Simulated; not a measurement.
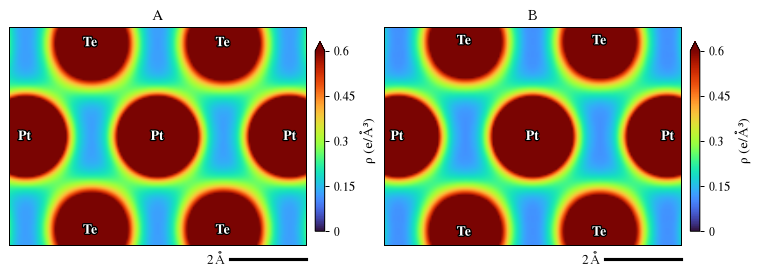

TePt. The valence electron density of two cells that differ in size, on the (011) plane of each (indices in the axes of the calculation cell), at one length scale and on one colour scale: B has 22.5 Å³ an atom and A 21.2.

Theory: Kohn-Sham DFT of a periodic cell, PBE, built-in PAW.

The density is the valence pseudo-density of a PAW calculation; it isn't the true density close to the nuclei.

The larger cell:

```
Pt Te
1.0
     3.55919    0.00000    0.00000
     0.00000    3.55919    0.00000
     0.00000    0.00000    3.55919
Pt Te
1 1
Direct
  0.00000 0.00000 0.00000
  0.50000 0.50000 0.50000
```

The smaller cell: a = 3.487 Å, b = 3.487 Å, c = 3.487 Å, α = 90.00°, β = 90.00°, γ = 90.00°.

Question: What changes from the larger cell to the smaller?

Answer: From the larger cell to the smaller, the shortest Te–Pt contact goes from 3.08 to 3.02 Å, and the density at its midpoint from 0.24 to 0.26 e/Å³; the pressure goes from −10 to −4.4 GPa.

Time and hardware: of two timed runs behind this (PBE single point; inputs of 2 atoms), the shorter took 1.4 s of wall time and the longer 1.5 s, on one thread of Intel Xeon at 2.3 GHz. The hosts were shared, and the program was a development build.
